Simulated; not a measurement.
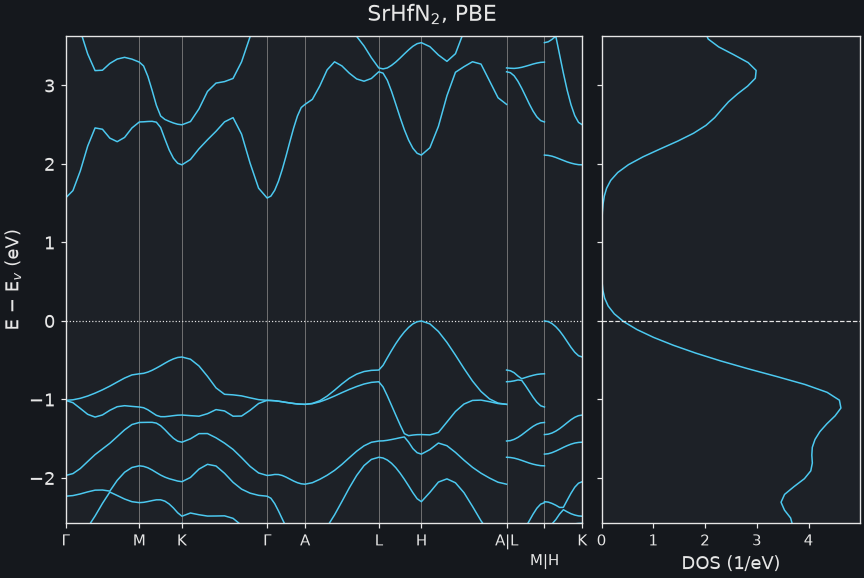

Band structure and density of states. Energies are counted from the top of the valence band. The DOS curve is built from the levels of the k mesh with Gaussians 0.55 eV wide, which also blur the band edges; ripples of that width can come from the mesh.

Which Bravais lattice do the labels of the path belong to?

Answer. A hexagonal (primitive) lattice: the path Γ–M–K–Γ–A–L–H–A|L–M|H–K runs through the special points of its Brillouin zone.

System: SrHfN₂, space group P3m1, 4 atoms in the cell, relaxed with r2SCAN.

```cif
data_structure
_symmetry_space_group_name_H-M 'P3m1'
_symmetry_Int_Tables_number 156
_cell_length_a 3.6826
_cell_length_b 3.6826
_cell_length_c 6.2118
_cell_angle_alpha 90.000
_cell_angle_beta 90.000
_cell_angle_gamma 120.000
_cell_volume 72.96
loop_
_atom_site_label
_atom_site_type_symbol
_atom_site_symmetry_multiplicity
_atom_site_Wyckoff_symbol
_atom_site_fract_x
_atom_site_fract_y
_atom_site_fract_z
_atom_site_occupancy
Sr1 Sr 1 b 0.33333 0.66667 0.98783 1
Hf1 Hf 1 c 0.66667 0.33333 0.51303 1
N1 N 1 b 0.33333 0.66667 0.42932 1
N2 N 1 c 0.66667 0.33333 0.81982 1
```

Level of theory: PBE, built-in PAW set, no spin polarisation, no spin-orbit coupling, 12×12×4 k mesh, 420 eV cutoff, Fermi-Dirac smearing of 0.02 eV.

Is there a gap? Give its size, its kind and where the band edges lie.

Answer. The bands leave a gap. The gap along this path is 1.57 eV and indirect, from the valence-band top at H to the conduction-band bottom at Γ; the smallest direct gap is 2.11 eV, at H.

How many bands meet at the valence-band top?

Answer. The top valence level at H is a single band, not degenerate (spin aside).

How much do the top valence band and the lowest conduction band disperse along the path?

Answer. The top valence band spans 1.1 eV and the lowest conduction band 1.7 eV.

What are the direct gaps at M, K and Γ?

Answer. The direct gaps are 3.21 eV at M, 2.45 eV at K and 2.58 eV at Γ.

Spin-orbit coupling is left out, which matters for Hf. LDA, GGA and most meta-GGA functionals understate gaps. The cell was built by a generator and needn't be a form met in nature.

The PBE band structure behind this (4 atoms in its input) took 16 s on 2 threads of Arm Neoverse V1, with a peak memory of 0.39 GiB. The command was `dft run input.yaml --threads 2 --pin off --max-ram 2211MiB --backend cpu --events-out ev --progress --plain --runs-dir out`. The host was shared, so the time is rough. The program was a development build.
